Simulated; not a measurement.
# Calculations on H6C2O

**1. Relaxation**

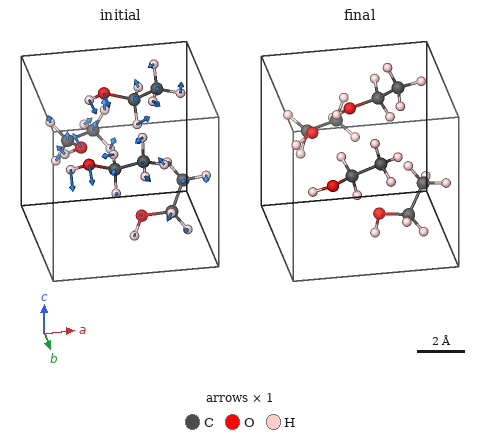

The structure of an amorphous cell of composition H6C2O before (left) and after (right) a relaxation, at one scale. The blue arrows give the displacements, at their true length.

A ball-and-stick model of the cell of the calculation, seen from a free direction.

The cell holds 4 CH3CH2OH. The run prepares the start of a later molecular dynamics calculation, from a guessed geometry.

These are results of DFT LDA, scalar-relativistic, plane waves, PAW, not measurements. Settings: plane-wave cutoff 420 eV; k-point mesh 1 × 1 × 1; occupations fermi dirac; smearing width 0.05 eV; no spin polarisation; atoms relaxed in a fixed cell; force threshold 0.3 eV/Å; at most 15 steps.

Describe what moved and what it gained.

The atom that moves furthest is an H atom (1.13 Å roughly along −c). By element the largest moves are H 1.13 Å, O 1.03 Å, C 0.53 Å. The lattice vectors keep their values. Among the contacts that change: C–O 1.427 → 1.398 Å, C–H 1.099 → 1.120 Å, H–O 0.971 → 0.986 Å, C–C 1.512 → 1.497 Å. Bond angles that change, for instance: C–O–H 107.7° → 110.9°. After 8 geometry steps the energy has fallen by 1.070 eV per cell of the calculation. The largest force component left free by the constraints goes from 1 to 0.18 eV/Å.

Limits of the set-up: the periodic images lie only 7.3 Å apart, so the values are limited by the cell's size.

**2. Dynamics**

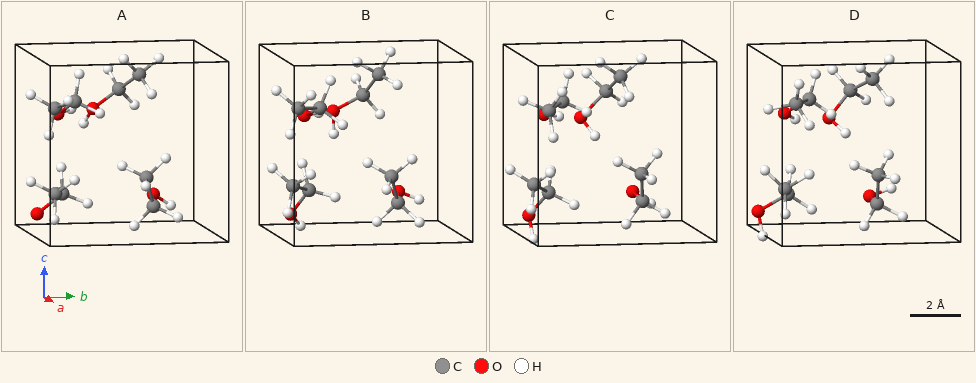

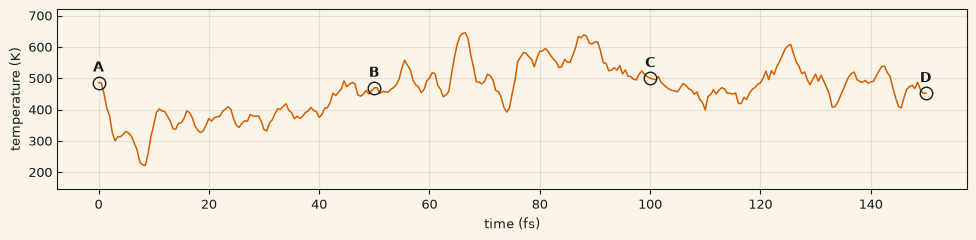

A Born-Oppenheimer molecular dynamics run of a periodic cell with 4 CH3CH2OH at 0.789 g/cm³, 150 fs long. Frames (A at 0 fs, B at 50 fs, C at 100 fs, D at 150 fs) and the history of the run. A ball-and-stick model of the simulation cell, seen slightly off an axis. Atoms that leave the cell re-enter on the other side.

Computed with an electronic-structure code, DFT LDA, scalar-relativistic, plane waves, PAW. Settings: plane-wave cutoff 420 eV; k-point mesh 1 × 1 × 1; Fermi-Dirac smearing 0.05 eV; Langevin thermostat (NVT); set temperature 500 K; time step 0.5 fs; friction 0.02 per fs.

### Describe the run.

Root-mean-square distances from the starting positions over the second half, with the common drift of all atoms taken out: H 0.66 Å, O 0.38 Å, C 0.31 Å. The heavy atoms stay within a fraction of a molecule's size of their starting places, while the hydrogen atoms travel further, as molecules turn; so short a run doesn't tell a liquid from a solid. The mean temperature in the second half is 506 K (standard deviation 55 K). The potential energy still changes at the end, so equilibrium isn't shown. The potential energy in the second half lies on average 50.7 meV per atom above the first frame.

Limits of the set-up: the periodic images lie only 7.3 Å apart, so the values are limited by the cell's size.

**3. Energy conservation**

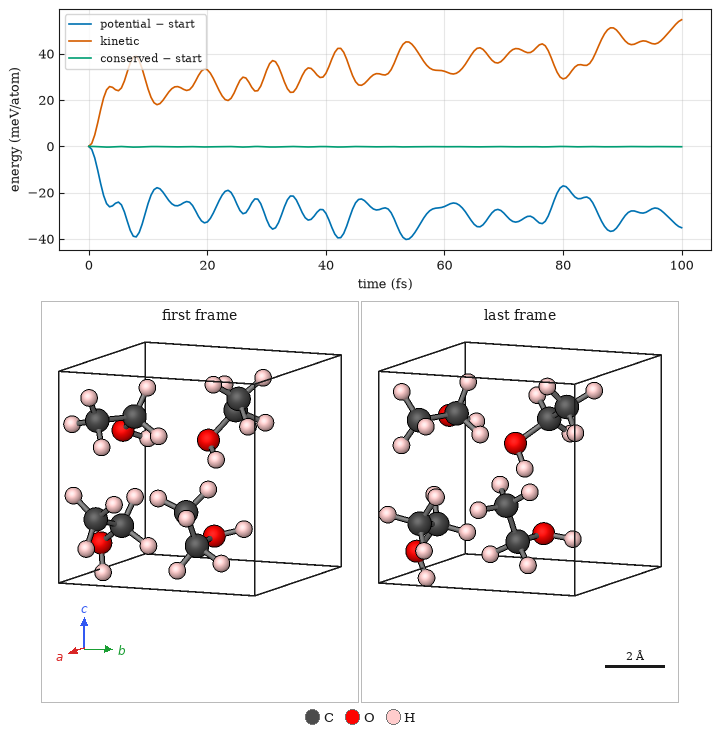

Molecular dynamics of a periodic cell with 4 CH3CH2OH at 0.789 g/cm³, 100 fs long. It starts from the last geometry of an earlier run. Style: ball-and-stick. Shown: the simulation cell, slightly off an axis.

Level of theory: DFT LDA, scalar-relativistic, plane waves, PAW. Set-up: plane-wave cutoff 420 eV; k-point mesh 1 × 1 × 1; Fermi-Dirac smearing 0.05 eV; Nosé-Hoover thermostat (NVT); set temperature 500 K; time step 0.5 fs; thermostat time 100.0 fs.

How well is the energy conserved, and can the run be trusted?

Answer. The conserved quantity stays between −0.32 and 0 meV per atom of its start. A straight-line fit has a slope that amounts to +0.049 meV per atom over 100 fs (0.1 % of the mean kinetic energy), and the ripple about it is 0.6 % of the kinetic energy's fluctuation. With a drift under 2 % and a ripple under 7 %, the integration is accurate. The atoms start at rest, so the thermostat has only the motion that the forces set off to work on. Over the second half the temperature averages 321 K (spread ±49 K). That is still far from the set 500 K: the thermostat hasn't settled it within this run. The potential energy in the second half lies on average 29.4 meV per atom below the first frame.

Limits of the set-up: the periodic images lie only 7.3 Å apart, so the values are limited by the cell's size.

The run took 3 min on 1 thread of AMD EPYC 7R43 64-Core Processor (Zen 3), on a shared host, peak memory 0.44 GiB.
